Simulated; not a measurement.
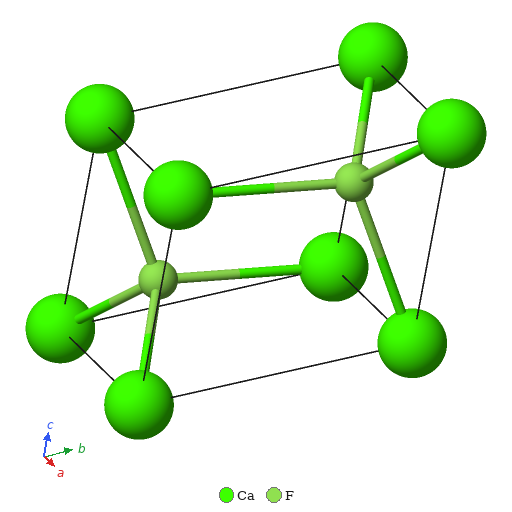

System: CaF₂, space group Fm-3m (No. 225) (cell built by us, not taken from a database). The picture shows the cell.

Structure:
```yaml
crystal:
  lattice:
    - [0.00000, 2.66520, 2.66520]
    - [2.66520, 0.00000, 2.66520]
    - [2.66520, 2.66520, 0.00000]
  atoms:
    - { symbol: Ca, position: [0.00000, 0.00000, 0.00000] }
    - { symbol: F, position: [0.25000, 0.25000, 0.25000] }
    - { symbol: F, position: [0.75000, 0.75000, 0.75000] }
```

How it was computed, with an electronic-structure code: Born effective charges by linear response at the zone centre, in units of the proton charge, Cartesian axes of the given cell; DFT, r2SCAN, plane waves, PAW. Level: r2SCAN, no spin polarisation.

- periodic directions: 3
- potentials: PAW
- wave cutoff: 500 eV
- k mesh: 6×6×6

What does the calculation give for the mean Born effective charge of each atom? The cases: Ca; F 1; F 2.

The largest in size is that of Ca, 2.36 e, and the charges add up to 0.00 e. The charges are isotropic.

```json
{"atom": "Ca", "mean Born effective charge (e)": "2.36"}
{"atom": "F 1", "mean Born effective charge (e)": "-1.18"}
{"atom": "F 2", "mean Born effective charge (e)": "-1.18"}
```

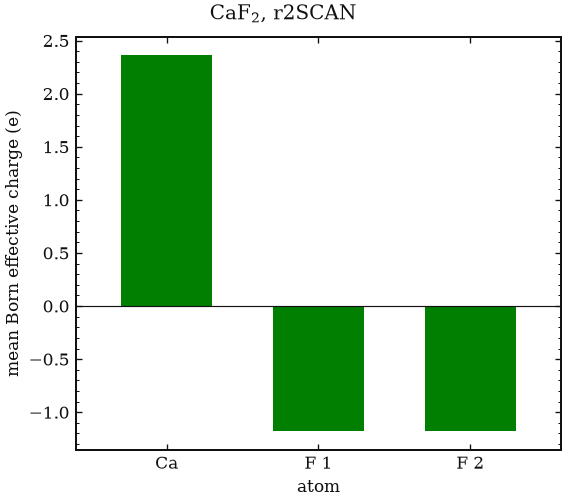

The run behind this (3 atoms in its input) took 4.8 s (wall time) on 2 threads of AMD EPYC 7R13 (Zen 3), with a peak memory of 0.87 GiB. The command was `dft run input.yaml --threads 2 --pin off --max-ram 20275MiB --backend cpu --events-out ev --progress --plain --runs-dir out`. The host was shared, so the time is rough. The program was a development build.
